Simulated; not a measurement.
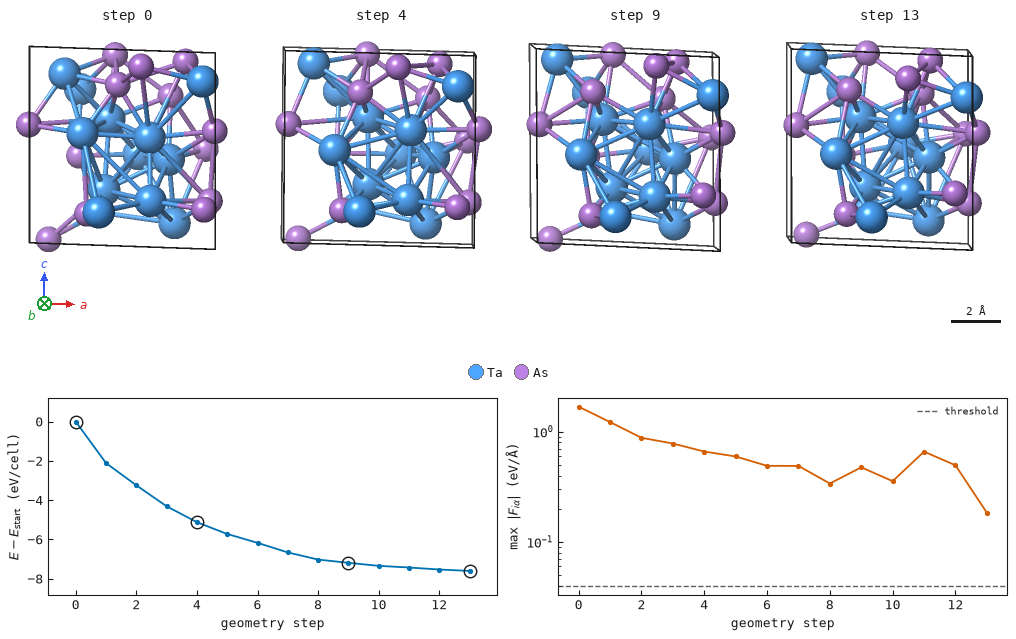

Frames of a relaxation of an amorphous cell of composition TaAs (coarse preliminary run), marked on the history of the run. A ball-and-stick model of the cell of the calculation, reduced to other axes, seen along the b axis. Lengths and directions refer to the drawn axes.

Case: the last frame of the dynamics.

The calculation used an electronic-structure code, DFT PBE, scalar-relativistic, plane waves, PAW.

Input
```yaml
crystal:
  lattice:
    - [8.032473, 0.12403, 0.186152]
    - [0.12403, 7.631077, -0.394074]
    - [0.186152, -0.394074, 7.740399]
  atoms:
    - { symbol: Ta, position: [0.6457127174, 0.5704544067, 0.3445330342] }
    - { symbol: Ta, position: [0.4487604389, 0.2509809908, 0.3415775021] }
    - { symbol: Ta, position: [0.5674058027, 0.7147015127, 0.7572790583] }
    - { symbol: Ta, position: [0.8526535274, 0.0693982268, 0.8366451705] }
    - { symbol: Ta, position: [0.1678848808, 0.6273017842, 0.0001064371] }
    - { symbol: Ta, position: [0.8677632657, 0.8110749973, 0.5209219257] }
    - { symbol: Ta, position: [0.4714490537, 0.4126467841, 0.0059507226] }
    - { symbol: Ta, position: [0.2821836786, 0.5977547282, 0.3971471916] }
    - { symbol: Ta, position: [0.1265632162, 0.2193009241, 0.219670336] }
    - { symbol: Ta, position: [0.7917057, 0.7276203614, 0.0381685312] }
    - { symbol: Ta, position: [0.2351220501, 0.3491737643, 0.7249707172] }
    - { symbol: Ta, position: [0.5569919245, 0.3540737121, 0.6495212003] }
    - { symbol: As, position: [0.9180438534, 0.3998837257, 0.9324124073] }
    - { symbol: As, position: [0.7735981036, 0.2413670723, 0.2198436028] }
    - { symbol: As, position: [0.0212181165, 0.8971918323, 0.2054899805] }
    - { symbol: As, position: [0.9713262039, 0.5393007884, 0.2898920924] }
    - { symbol: As, position: [0.4525904541, 0.7332023385, 0.1438478971] }
    - { symbol: As, position: [0.8211204346, 0.5252443405, 0.6768592137] }
    - { symbol: As, position: [0.1996415215, 0.0607957596, 0.8910076143] }
    - { symbol: As, position: [0.9511842955, 0.1604239184, 0.5451714655] }
    - { symbol: As, position: [0.5097777052, 0.0515478567, 0.0321975125] }
    - { symbol: As, position: [0.2447841111, 0.029615397, 0.4865674067] }
    - { symbol: As, position: [0.1582638926, 0.6906439362, 0.6963617437] }
    - { symbol: As, position: [0.6017394202, 0.0036916865, 0.5900496184] }
  symmetry: { detect: false }
basis:
  ecutwfc: 420
kpoints:
  mp_grid: { grid: [2, 2, 2], shift: [0.5, 0.5, 0.5] }
hamiltonian:
  xc: pbe
scf:
  occupations: { method: gaussian, width: 0.1 }
  lower_state_search: "off"
output:
  forces: true
  stress: true
  eigenvalues: true
relax:
  adjacent_minimum: "off"
  f_tol: 0.04
  max_steps: 70
  cell: { stress_tol: 0.3 }
```

Command:
```bash
dft run input.yaml --threads 2 --pin off --max-ram 5120MiB --backend cpu --events-out ev --progress --plain --runs-dir out
```

Describe the path.

The run was cut off at its time limit before the relaxation converged, so the last structure is only a point on the way. The atom that moves furthest relative to the cell is As18 (1.12 Å roughly along [−3 −1 −1]). By element the largest moves are As 1.12 Å, Ta 0.89 Å. The drawn cell changes as follows: a 7.642 → 7.472 Å (−2.2 %), b 7.753 → 7.649 Å (−1.3 %), c 8.036 → 7.923 Å (−1.4 %), α 92.7° → 88.7°, β 91.7° → 92.3°, γ 95.8° → 98.8°; the volume changes by −5.4 %. Near-neighbour distances that change, for instance: Ta4–As18 4.235 → 2.678 Å, Ta3–Ta6 3.114 → 4.615 Å, As15–As20 3.164 → 4.560 Å, Ta4–As19 2.839 → 4.037 Å. New near contacts form: Ta3–As19 (3.94 → 2.90 Å), Ta4–As18 (4.24 → 2.68 Å). Near contacts open: Ta3–Ta6 (3.11 → 4.61 Å), Ta4–As19 (2.84 → 4.04 Å). Among the angles between lasting bonds that change: Ta3–As18–Ta6 75.0° → 119.1°, Ta6–As18–Ta10 93.3° → 134.0°, Ta4–As20–Ta11 88.4° → 128.5°. After 13 geometry steps the energy has fallen by 7.602 eV per cell of the calculation. Largest force component: 1.7 eV/Å at the start, 0.18 eV/Å at the end. Pressure: −2.03 GPa at the start and −0.21 GPa at the end. Cost: 11 min on 2 threads of Arm Neoverse V1, with other jobs on the host, peak memory 1.3 GiB. From step 0 to 4: Ta3 moves most (0.68 Å), volume −4.0 %, energy −5.120 eV per cell of the calculation. From step 4 to 9: As atoms move most (0.61 Å), volume −1.8 %, energy −2.069 eV per cell of the calculation. From step 9 to 13: As13 moves most (0.64 Å), volume +0.3 %, energy −0.413 eV per cell of the calculation.

| step | E − E(0), meV/atom | largest force component, eV/Å | pressure, GPa | volume, Å³/atom |
| --- | --- | --- | --- | --- |
| 0 | 0.00 | 1.6822 | -2.03 | 19.700 |
| 1 | -87.90 | 1.2208 | 1.50 | 18.893 |
| 2 | -135.10 | 0.8793 | 0.58 | 18.923 |
| 3 | -179.57 | 0.7801 | -0.13 | 18.958 |
| 4 | -213.34 | 0.6599 | -0.01 | 18.911 |
| 5 | -238.32 | 0.5955 | 0.13 | 18.869 |
| 6 | -257.09 | 0.4898 | 0.03 | 18.788 |
| 7 | -277.46 | 0.4888 | 0.02 | 18.680 |
| 8 | -292.59 | 0.3387 | 0.18 | 18.584 |
| 9 | -299.53 | 0.4750 | 0.19 | 18.572 |
| 10 | -305.91 | 0.3556 | 0.46 | 18.552 |
| 11 | -309.46 | 0.6589 | 0.10 | 18.606 |
| 12 | -313.72 | 0.4957 | 0.19 | 18.581 |
| 13 | -316.74 | 0.1842 | -0.21 | 18.627 |

Limits of the set-up: the periodic images lie only 7.6 Å apart, so the values are limited by the cell's size.
